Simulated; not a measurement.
## Run report: ZnSe, geometry relaxation (part 2 of 2)

The same run, continued: ZnSe (Pm-3m, 2 atoms in the cell); DFT, PBE, PAW with the program's default frozen-core files, scalar-relativistic, no spin polarisation; cutoff 420 eV, 14×14×14 k-mesh, Fermi–Dirac smearing of 0.05 eV. The structure was built on a prototype by a generator; it need not be a known phase. Its volume is 0.82 times that of the source entry. It belongs to a series of runs on one base structure; here: CsCl relaxed under pressure, PAW files.

Geometry of the input (Å; fractional positions):
```
3.1583  0.0000  0.0000
0.0000  3.1583  0.0000
0.0000  0.0000  3.1583
Zn 0.0000  0.0000  0.0000
Se 0.5000  0.5000  0.5000
```

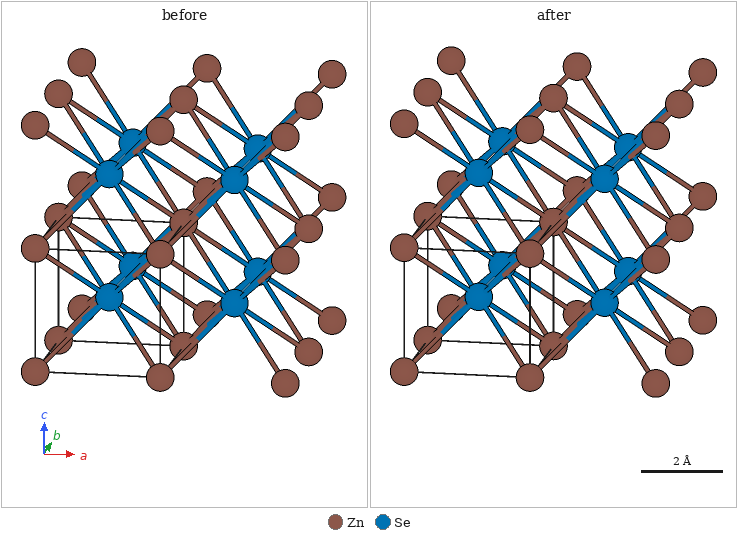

*Before (left) and after (right) the relaxation, at one scale (ball-and-stick view of the cell of the calculation, repeated 2 × 2 × 2, seen slightly off an axis).*

The energy falls by 28.0 meV per atom in 3 geometry steps. All forces vanish by symmetry, so only the cell relaxes. The pressure goes from 17.29 to 15.00 GPa. No atom moves by more than 0.005 Å relative to the cell. The drawn cell changes as follows: a = b = c 3.158 → 3.177 Å (+0.6 %); the volume changes by +1.8 %. Among the contacts that change: Zn1–Se2 2.735 → 2.751 Å. The space group stays Pm-3m (No. 221). A last SCF at the same geometry on a re-selected plane-wave basis shifts the energy by −0.1 meV per atom. (Atoms are counted from 1 in the order of the input.)

```
basis re-selected at this cell: Δ(F+E_penalty+E_count) = -2.675e-4 eV, ΔP = -0.004 GPa vs the last step (what re-selecting the basis moved, of the pressure what is left beyond the Pulay correction that the steps carried, after the strain that the cell walked since its last selection, with what the two solves' SCF thresholds leave and, on support functions, any second-order correction that the steps lacked; it is no measure of the basis error at this ecutwfc). This SCF's stress stands 3.34e-3 GPa from its target on what of the cell is left free (relax.cell.stress_tol is 3.00e-2 GPa) and its largest allowed force component is 7.89e-31 eV/Å (relax.f_tol is 5.00e-3 eV/Å): within both
SCF converged after 6 iterations
Free energy (F): -8787.623138 eV
Harris-Foulkes:  -8787.623138 eV  (|F-HF|=0.00e0)
Internal energy: -8787.612945 eV  (E = F + TS)
E sigma→0 (E₀):  -8787.618042 eV
Entropy (-TS):   -0.010194 eV (-5.097 meV/atom)
Fermi energy:    12.903994 eV
--- Per-component energies (eV) ---
  E_band       = -241.562597
  E_kinetic    = 252.654464
  E_local      = -3432.279464  (includes V_loc(G=0)·N_el)
  E_nonlocal   = 20.005854
  E_hartree    = 1624.893230
  E_xc         = -242.654904
  E_vxc        = -151.874769  (∫ρ·V_xc dr)
  E_paw        = -3740.209329  (= ΣΔE_a)
  E_vpaw       = -179.854214  (= ΣTr[D̂ρ^β])
  E_aug_tail   = -0.000936  (compensation charges beyond the density's cutoff)
  E_ewald      = -3270.021860
  E_smearing   = -0.010194  (= −TS)
  E_closure    = 0.000000  (closes the sum)
  Σ components = -8787.623138   (vs F -8787.623138, Δ=0.00e0)
--- Forces (eV/Å), atoms counted from 1 ---
  atom   1  Zn     0.00000000    -0.00000000    -0.00000000
  atom   2  Se     0.00000000    -0.00000000    -0.00000000
  max |Σ_I F_I| component: 4.73e-30 eV/Å
--- Stress (GPa, compression-positive) ---
       14.996663      -0.000000       0.000000
       -0.000000      14.996663       0.000000
        0.000000       0.000000      14.996663
  P = ⅓ Tr σ = 14.9967 GPa (149.967 kbar)
--- Band table (eV; the first three rows and the last of 120) ---
  k-point 0: bands = ["-35.1888", "-35.1888", "-35.1833", "-35.1833", "-35.1833", "-2.8772", "5.3769", "5.3769", "5.7991", "5.7991", "5.7991", "11.4434", "11.4434", "11.4434", "12.3138", "18.4790", "18.4790", "25.4123"]
  k-point 1: bands = ["-35.1888", "-35.1885", "-35.1834", "-35.1834", "-35.1833", "-2.8200", "5.3805", "5.3810", "5.7846", "5.7846", "5.8000", "10.5046", "11.5149", "11.5149", "13.0266", "18.5299", "18.8801", "24.9696"]
  k-point 2: bands = ["-35.1888", "-35.1876", "-35.1836", "-35.1836", "-35.1833", "-2.6519", "5.3826", "5.3906", "5.7449", "5.7449", "5.8025", "9.1811", "11.7221", "11.7221", "13.7818", "18.6812", "19.9089", "23.9305"]
  k-point 119: bands = ["-35.1865", "-35.1865", "-35.1865", "-35.1789", "-35.1789", "1.2723", "4.8930", "4.8930", "4.8930", "5.9651", "5.9651", "9.8695", "9.8695", "9.8695", "13.3853", "13.3853", "13.3853", "14.4196"]
--- Relaxed structure (4 steps of the walk, 4 accepted, 1 SCFs on fresh bases) ---
  F+E_penalty+E_count = -8787.62313837 eV   max|allowed force component| = 7.889e-31 eV/Å   (the final SCF, on the basis selected at the relaxed cell)
  cell:  # Å, volume = 32.0618 Å³
    - [3.1768452911438003, 6.419766481290785e-34, 1.2839532962581572e-34]
    - [8.9876730738071e-34, 3.1768452911438003, 6.419766481290786e-35]
    - [1.2839532962581572e-34, 6.419766481290786e-35, 3.1768452911438003]
  atoms:
    - { symbol: Zn, position: [-2.54085554550959e-36, -1.5880347159440498e-37, -1.58803471594414e-37] }
    - { symbol: Se, position: [0.5000000000000001, 0.5000000000000001, 0.5000000000000001] }
```

## File rho_z.tsv
```
# z_ang	rho[e/angstrom^3]
# format = dft-planar-average/11
# lattice	3.176845291	0.000000000	0.000000000
# lattice	0.000000000	3.176845291	0.000000000
# lattice	0.000000000	0.000000000	3.176845291
# sites	2
# site	30	-0.000000000	-0.000000000	-0.000000000
# site	34	1.588422646	1.588422646	1.588422646
0.000000	1.627836e0
0.132369	1.403379e0
0.264737	9.438802e-1
0.397106	5.777423e-1
0.529474	3.978905e-1
0.661843	3.382661e-1
0.794211	3.373211e-1
0.926580	3.874611e-1
1.058948	5.207278e-1
1.191317	7.955085e-1
1.323686	1.244601e0
1.456054	1.737519e0
1.588423	1.963078e0
1.720791	1.737519e0
1.853160	1.244601e0
1.985528	7.955085e-1
2.117897	5.207278e-1
2.250265	3.874611e-1
2.382634	3.373211e-1
2.515003	3.382661e-1
2.647371	3.978905e-1
2.779740	5.777423e-1
2.912108	9.438802e-1
3.044477	1.403379e0
```

## File v_z.tsv
```
# z_ang	v_es[eV]	v_tot[eV]
# format = dft-planar-average/11
# xc	pbe
# density_cutoff_ev	1680
# datasets	Zn=:simpson_from_first_knot:soft	Se=:simpson_from_first_knot:soft
# lattice	3.176845291	0.000000000	0.000000000
# lattice	0.000000000	3.176845291	0.000000000
# lattice	0.000000000	0.000000000	3.176845291
# sites	2
# site	30	-0.000000000	-0.000000000	-0.000000000
# site	34	1.588422646	1.588422646	1.588422646
0.000000	4.708079e0	-7.173799e0
0.132369	4.938840e0	-6.827677e0
0.264737	5.594193e0	-5.947865e0
0.397106	6.534248e0	-4.747941e0
0.529474	7.523133e0	-3.463783e0
0.661843	8.193489e0	-2.601891e0
0.794211	8.374398e0	-2.440785e0
0.926580	8.250912e0	-2.744101e0
1.058948	8.002465e0	-3.249987e0
1.191317	7.852296e0	-3.737025e0
1.323686	7.835262e0	-4.093006e0
1.456054	7.837585e0	-4.322914e0
1.588423	7.842931e0	-4.403276e0
1.720791	7.837585e0	-4.322914e0
1.853160	7.835262e0	-4.093006e0
1.985528	7.852296e0	-3.737025e0
2.117897	8.002465e0	-3.249987e0
2.250265	8.250912e0	-2.744101e0
2.382634	8.374398e0	-2.440785e0
2.515003	8.193489e0	-2.601891e0
2.647371	7.523133e0	-3.463783e0
2.779740	6.534248e0	-4.747941e0
2.912108	5.594193e0	-5.947865e0
3.044477	4.938840e0	-6.827677e0
```

## Trajectory as extended XYZ (Å, eV, eV/Å), 5 frames, from step=1 to step=5
```
2
Lattice="3.1583 0.0000 0.0000 0.0000 3.1583 0.0000 0.0000 0.0000 3.1583" Properties=species:S:1:pos:R:3:forces:R:3 step=1 energy=-8787.56687 pressure_GPa=17.29
Zn    0.0000    0.0000    0.0000    0.0000   0.0000   0.0000
Se    1.5791    1.5791    1.5791    0.0000   0.0000   0.0000
2
Lattice="3.1875 0.0000 0.0000 0.0000 3.1875 0.0000 0.0000 0.0000 3.1875" Properties=species:S:1:pos:R:3:forces:R:3 step=2 energy=-8787.65178 pressure_GPa=13.76
Zn    0.0000    0.0000    0.0000    0.0000   0.0000   0.0000
Se    1.5938    1.5938    1.5938    0.0000   0.0000   0.0000
2
Lattice="3.1772 0.0000 0.0000 0.0000 3.1772 0.0000 0.0000 0.0000 3.1772" Properties=species:S:1:pos:R:3:forces:R:3 step=3 energy=-8787.62373 pressure_GPa=14.96
Zn    0.0000    0.0000    0.0000    0.0000   0.0000   0.0000
Se    1.5886    1.5886    1.5886    0.0000   0.0000   0.0000
2
Lattice="3.1768 0.0000 0.0000 0.0000 3.1768 0.0000 0.0000 0.0000 3.1768" Properties=species:S:1:pos:R:3:forces:R:3 step=4 energy=-8787.62287 pressure_GPa=15.00
Zn    0.0000    0.0000    0.0000    0.0000   0.0000   0.0000
Se    1.5884    1.5884    1.5884    0.0000   0.0000   0.0000
2
Lattice="3.1768 0.0000 0.0000 0.0000 3.1768 0.0000 0.0000 0.0000 3.1768" Properties=species:S:1:pos:R:3:forces:R:3 step=5 energy=-8787.62314 pressure_GPa=15.00
Zn    0.0000    0.0000    0.0000    0.0000   0.0000   0.0000
Se    1.5884    1.5884    1.5884    0.0000   0.0000   0.0000
```

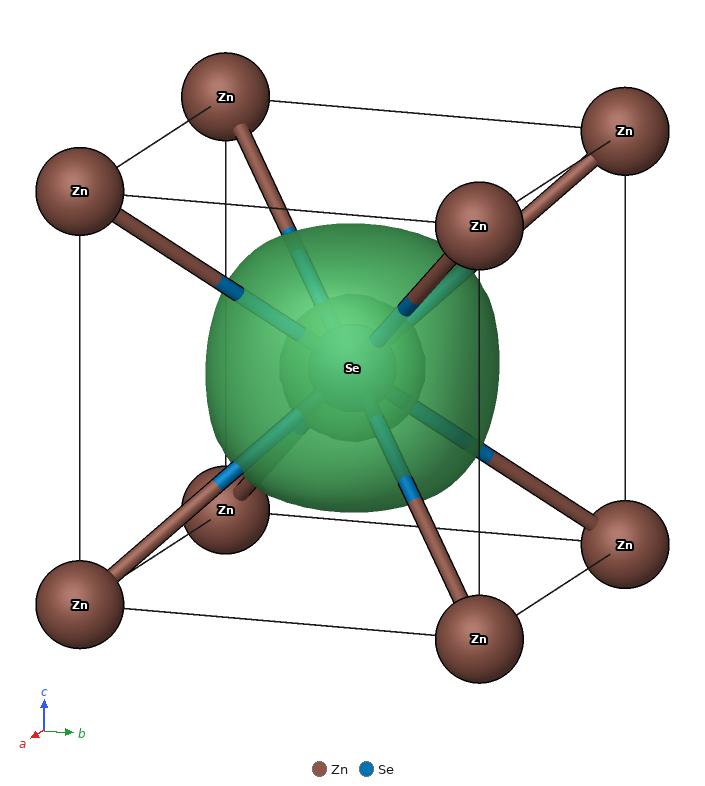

*Isosurface of the ELF at 0.65 (green), seen slightly off an axis. Core shells and regions of very low density are left out. Sticks mark near contacts. The outline is the cell set on symmetry axes.*

Along the contacts the grid gives the following. Zn–Se (2.75 Å): the ELF peaks at about 0.80 in the valence shell of Se, 0.8 Å from its nucleus, and drops to about 0.15 between the two atoms (no shared pair; the contact is polar). The fields are those of the smooth PAW valence density.

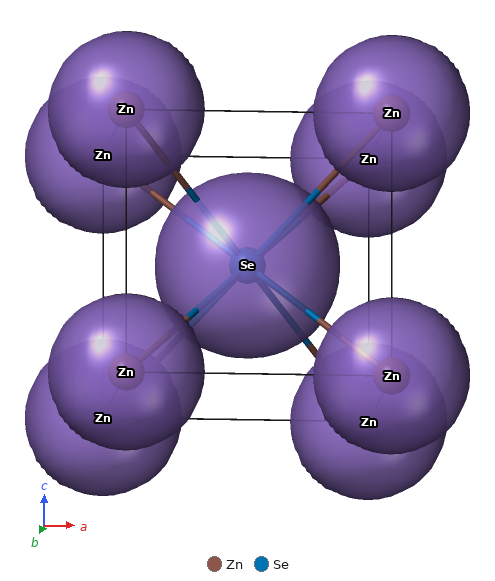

*Isosurface of the valence pseudo-density at 0.4 e/Å³ (purple), seen at an oblique angle. Sticks mark near contacts. The outline is the cell set on symmetry axes.*

At this value the density breaks into separate islands; it holds about 85 % of the electrons treated as valence. It is pinched off along the Zn–Se (2.75 Å) contacts. On the grid the lowest density along these lines, outside the cores, is 0.24 e/Å³ (Zn–Se, 2.75 Å).

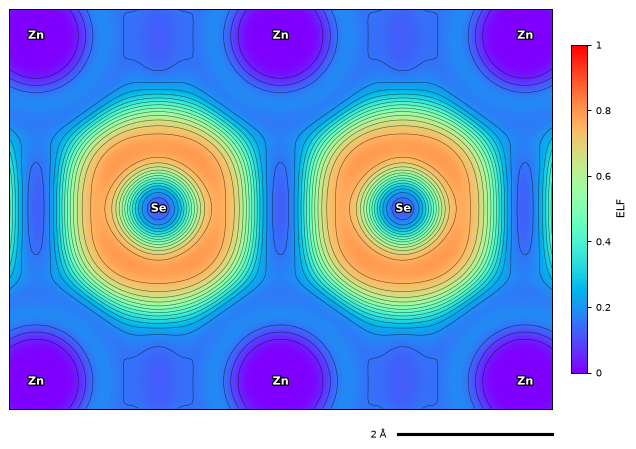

*ELF on the (011) plane of the conventional cell.*

Zn–Se (2.75 Å): the ELF peaks at about 0.80 in the valence shell of Se, 0.8 Å from its nucleus, and drops to about 0.15 between the two atoms; a polar contact without a shared pair, in a metal.

Cost: the run behind this (2 atoms in its input) needed 18 s of wall time on one thread of Arm Neoverse V2, with a peak memory of 0.37 GiB. The command was `dft run input.yaml --threads 1 --pin off --max-ram 3584MiB --backend cpu --events-out ev --progress --plain --runs-dir out`. The host was shared, so the time is rough. The program was a development build.
